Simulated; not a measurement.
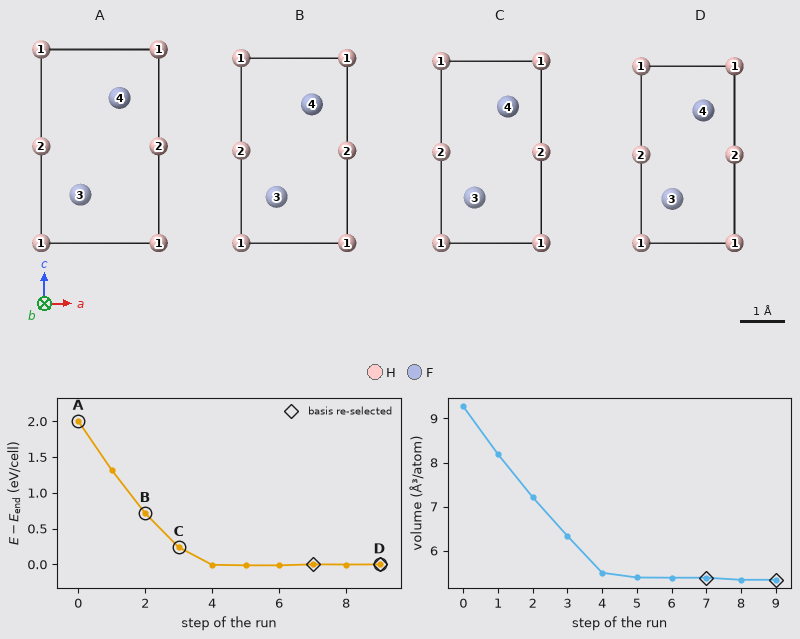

Frames of a relaxation of crystalline HF (built on the nickel arsenide_194 type) (coarse preliminary run), marked on the history of the run. A ball-and-stick model of the cell of the calculation, seen along the b axis.

Case: nickel arsenide type (P6_3/mmc, No. 194).

Computed with an electronic-structure code, DFT PBE, scalar-relativistic, plane waves, PAW. Settings: plane-wave cutoff 420 eV; k-point mesh 6 × 6 × 4; occupations gaussian; smearing width 0.1 eV; no spin polarisation; cell and atoms relaxed; force threshold 0.04 eV/Å; at most 70 steps.

> Describe the path.

The atoms keep their places relative to the cell (all moves are under 0.005 Å). Cell: a = b 3.107 → 2.467 Å (−20.6 %), c 4.438 → 4.053 Å (−8.7 %). Volume −42.4 %. The space group stays P6_3/mmc (No. 194). After 7 accepted moves (9 points after the start) the energy has fallen by 2.007 eV per cell of the calculation. All forces vanish by symmetry, so only the cell relaxes. The pressure goes from −22.67 to −0.02 GPa. The SCF was repeated twice at an unchanged geometry on a basis and grid sized afresh for the cell, which shifted the energy by 14.0 meV per cell of the calculation at most. From step 0 to 2: volume −22.2 %, energy −1.290 eV per cell of the calculation. From step 2 to 3: volume −12.2 %, energy −0.475 eV per cell of the calculation. From step 3 to 9: volume −15.7 %, energy −0.241 eV per cell of the calculation.

| step | E − E(0), meV/atom | pressure, GPa | volume, Å³/atom | note |
| --- | --- | --- | --- | --- |
| 0 | 0.00 | -22.67 | 9.274 |  |
| 1 | -171.32 | -22.35 | 8.189 |  |
| 2 | -322.43 | -20.44 | 7.213 |  |
| 3 | -441.27 | -15.08 | 6.334 |  |
| 4 | -502.94 | -2.59 | 5.499 |  |
| 5 | -504.77 | -0.10 | 5.391 |  |
| 6 | -504.83 | 0.01 | 5.387 |  |
| 7 | -501.32 | -1.21 | 5.387 | same geometry, new basis |
| 8 | -501.87 | 0.10 | 5.339 |  |
| 9 | -501.63 | -0.02 | 5.339 | same geometry, new basis |

The PBE cell relaxation behind this (4 atoms in its input) took 7.9 s of wall time on one thread of Arm Neoverse V1, with a peak memory of 0.27 GiB. Command: `dft run input.yaml --threads 1 --pin off --max-ram 2560MiB --backend cpu --events-out ev --progress --plain --runs-dir out`. The host was shared, so the time is rough. The program was a development build.
